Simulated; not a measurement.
System: zincblende GaN, space group F-43m (No. 216), 2 atoms in the primitive cell, relaxed with r2SCAN.

```xyz
2
Lattice="0.0000 2.2490 2.2490 2.2490 0.0000 2.2490 2.2490 2.2490 0.0000" Properties=species:S:1:pos:R:3 pbc="T T T"
Ga    0.0000    0.0000    0.0000
N     1.1245    1.1245    1.1245
```

Level of theory: PBE, built-in PAW set, no spin polarisation, no spin-orbit coupling, 10×10×10 k mesh, 420 eV cutoff, Fermi-Dirac smearing of 0.02 eV.

What will the band structure and density of states look like? The path is Γ–X–U|K–Γ–L–W–X.

The bands leave a gap. The gap along this path is 1.76 eV and direct: both edges lie at Γ. Three bands meet at the valence-band top at Γ: it is triply degenerate (spin aside). The top valence band spans 3.7 eV and the lowest conduction band 4.9 eV. The direct gaps are 6.08 eV at X, 1.76 eV at Γ and 9.90 eV at W.

LDA, GGA and most meta-GGA functionals understate gaps. The cell is at 6 GPa in this functional. The usual form of GaN is wurtzite.

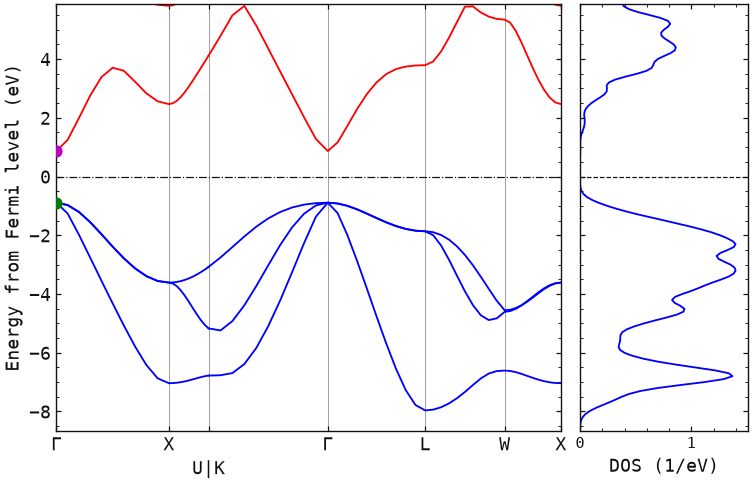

Band structure and density of states. Energies are counted from the Fermi level. The DOS curve is built from the levels of the k mesh with Gaussians 0.55 eV wide, which also blur the band edges; ripples of that width can come from the mesh.

Run time: the PBE band structure behind this (2 atoms in its input) needed 1.6 s of wall time on 2 threads of Arm Neoverse V1, with a peak memory of 0.25 GiB. Launch command: `dft run input.yaml --threads 2 --pin off --max-ram 2211MiB --backend cpu --events-out ev --progress --plain --runs-dir out`. The host was shared, and the program was a development build.
